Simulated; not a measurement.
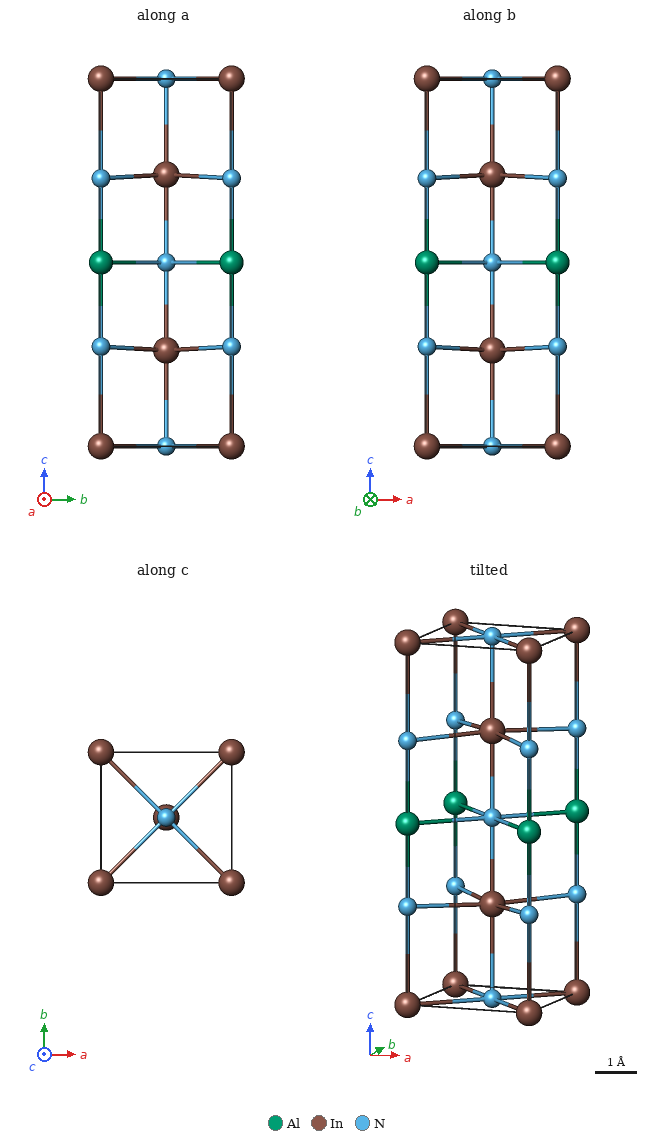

Ball-and-stick representation of a periodic structure, projected along the a axis, along the b axis, along the c axis and slightly off an axis. One conventional unit cell is framed, with atoms on its boundary repeated.

Lattice parameters: a = 3.2477 Å, b = 3.2477 Å, c = 9.1417 Å, α = 90.000°, β = 90.000°, γ = 90.000°.

Question: Write down what is shown as a CIF in P1 with every atom of the cell, with free fractional coordinates to two decimals.

Answer:
```cif
data_structure
_symmetry_space_group_name_H-M 'P 1'
_symmetry_Int_Tables_number 1
_cell_length_a 3.2477
_cell_length_b 3.2477
_cell_length_c 9.1417
_cell_angle_alpha 90.000
_cell_angle_beta 90.000
_cell_angle_gamma 90.000
_cell_volume 96.43
loop_
_atom_site_label
_atom_site_type_symbol
_atom_site_fract_x
_atom_site_fract_y
_atom_site_fract_z
_atom_site_occupancy
Al1 Al 0.00 0.00 0.50 1
In1 In 0.00 0.00 0.00 1
In2 In 0.50 0.50 0.26 1
In3 In 0.50 0.50 0.74 1
N1 N 0.00 0.00 0.27 1
N2 N 0.50 0.50 0.50 1
N3 N 0.00 0.00 0.73 1
N4 N 0.50 0.50 0.00 1
```

Its origin is a structure type filled with these elements by a generator (whether the compound takes this form wasn't checked). The geometry was optimised with DFT PBE, scalar-relativistic, plane waves, PAW.

A run of the PBE cell relaxation behind this (8 atoms in its input) took 78 s of wall time on one thread of Arm Neoverse V2, with a peak memory of 0.52 GiB. Command: `dft run input.yaml --threads 1 --pin off --max-ram 2560MiB --backend cpu --events-out ev --progress --plain --runs-dir out`. The host was shared, so the time is rough. The program was a development build.
